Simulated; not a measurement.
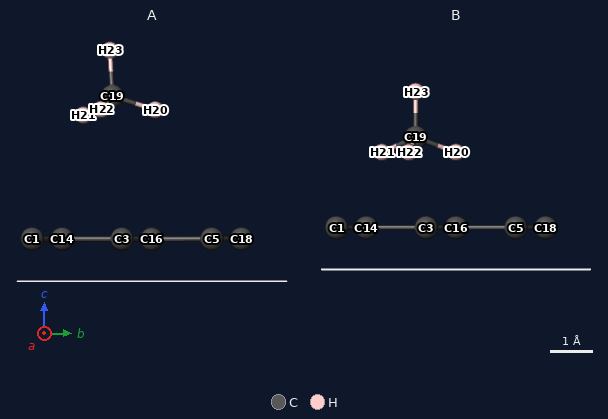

Two geometries of a slab of composition H4C19, drawn at one scale. One is the start of a relaxation, the other its converged end. The picture is a ball-and-stick view of the cell of the calculation, outlined in the plane, without the vacuum (origin shifted), seen along the a axis.

Level of theory: DFT PBE-D3(BJ), scalar-relativistic, plane waves, PAW. (plane-wave cutoff 420 eV; k-point mesh 2 × 2 × 1; occupations fermi dirac; smearing width 0.05 eV; no spin polarisation; atoms relaxed in a fixed cell; force threshold 0.03 eV/Å; at most 60 steps)

Question: Which geometry has the lower energy?

Answer: Structure A is the relaxed one. It is CH4 on graphene monolayer, set down by a guess. The run was meant to prepare an end point of a later path (molecule hop) calculation, from a guessed geometry; whether the relaxed structure still is that end point isn't judged here. The largest moves relative to the structure's centre, 1.03 Å, are those of H atoms. Largest moves by element: H 1.03 Å, C 0.98 Å. The lattice vectors keep their values. Some distances before and after: C–C 1.424 → 1.431 Å. Over 9 accepted moves (11 points after the start) the energy falls by 2.330 eV per cell of the calculation. The largest force component goes from 3.5 to 0.02 eV/Å. The line search rejected the trial step at point 7 of the run, counted from 0. 1 step only repeated the SCF at the same geometry.

Limits of the set-up: the periodic images lie only 7.4 Å apart, so the values are limited by the cell's size.

Time and hardware: the PBE-D3(BJ) relaxation behind this (23 atoms in its input) took 2.8 min of wall time on one thread (processor not recorded). Command: `dft run input.yaml --threads 1 --pin off --max-ram 3072MiB --backend cpu --events-out ev --progress --plain --runs-dir out`. The program was a development build.
